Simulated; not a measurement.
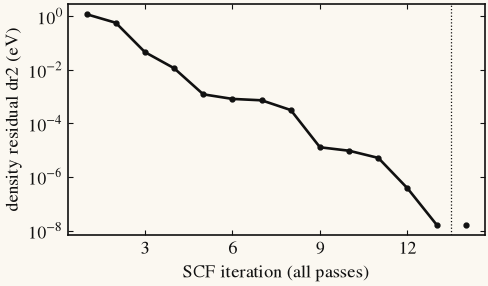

Figure. SCF iterations of a calculation: density residual dr2. The run: NaGdS₂ (R-3m, 4 atoms in the cell), by DFT PBE+U, scalar-relativistic, plane waves, PAW; cutoff 420 eV, 8×8×8 k-mesh, Gaussian smearing of 0.05 eV, non-collinear spins, U = 7 eV on Gd f. The dotted line parts a first SCF on fewer bands from the closing SCF on all bands, which starts from the first one's density.

It was still iterating, at step 14, when the time limit ended it. There are 2 passes, of 13 and 1 iterations. The program keeps the magnetisation out of the quasi-Newton mixer until iteration 7 and then restarts the mixer with it. The residual starts near 1 and ends near 2 × 10⁻⁸ eV.

Time and hardware: the PBE+U single point behind this was stopped at its time limit after 6 min of wall time on 4 threads of Arm Neoverse V2. Shared host; development build.
